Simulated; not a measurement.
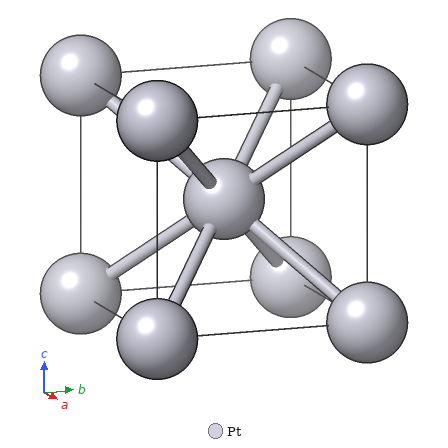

System: Pt, space group Im-3m (No. 229). The picture shows the conventional cell.

The given structure:
```yaml
crystal:
  lattice:
    - [-1.56140, 1.56140, 1.56140]
    - [1.56140, -1.56140, 1.56140]
    - [1.56140, 1.56140, -1.56140]
  atoms:
    - { symbol: Pt, position: [0.00000, 0.00000, 0.00000] }
```

Calculation: plane-wave DFT, scalar-relativistic PAW made under PBE with cores redone for the functional, no dispersion; the given relaxed cell is scaled uniformly, energy at zero smearing counts from the unscaled cell, pressure at the given Fermi-Dirac smearing is positive in compression. Level: PBEsol, no spin polarisation.

- wave cutoff: 420 eV
- smearing width: 0.1 eV
- k mesh: 16×16×16

V(given) is 15.23 Å³/atom.

Describe the result: the energy change per atom and pressure against V/V(given). The V/V(given) takes the values 0.88, 0.92, 0.96, 1.00, 1.04, 1.08, 1.12.

A third-order Birch–Murnaghan fit gives V0 = 15.21 Å³/atom, B0 = 276 GPa and B′ = 5.3. The energy change per atom is 243 meV at V/V(given) 0.88 and 151 meV at 1.12; the lowest computed point is at V/V(given) 1.00 (0 meV), and no other minimum shows. The pressure falls from 49.30 GPa at V/V(given) 0.88 to −22.92 GPa at 1.12, and changes sign near 1.00.

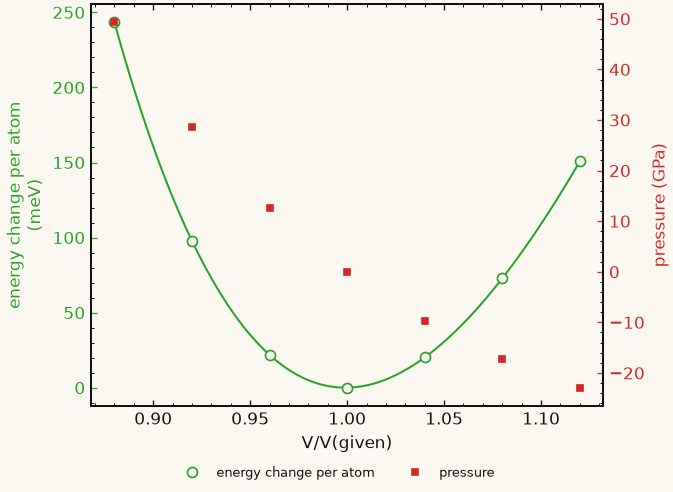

Cost: 7 timed runs behind this (PBEsol equation of state) took 0.72 to 0.99 s of wall time each (median 0.76 s), on 2 threads of Arm Neoverse V2. The hosts were shared with other jobs. The program was a development build.
